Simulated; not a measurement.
System: HfSiO₄.

How it was computed, with an electronic-structure code: relaxed lattice of one prototype by several density functionals, zero stress, symmetry kept, spin-unpolarised plane waves.

```csv
setting,value
prototype,tetragonal host
atoms in cell,6
periodic directions,3
```

What does the calculation give for the volume per atom by functional? The cases: PBE; PBEsol; r2SCAN.

PBEsol gives 9.949 Å³, r2SCAN 10.257 Å³ and PBE 10.573 Å³.

```
functional  volume per atom (Å³)  lattice constant a (Å)  lattice constant c (Å)
       PBE                10.573                   3.316                   5.769
    PBEsol                 9.949                   3.310                   5.447
    r2SCAN                10.257                   3.286                   5.700
```

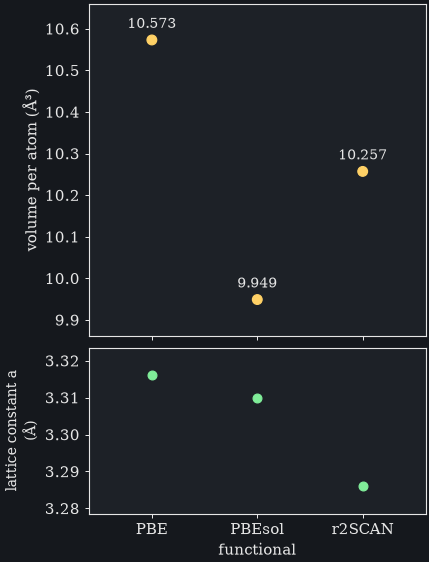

Timing: 3 timed runs behind this (inputs of 6 atoms) took 23 to 68 s of wall time each, on 4 threads of Arm Neoverse V1. The machines were shared with other jobs. The program was a development build.
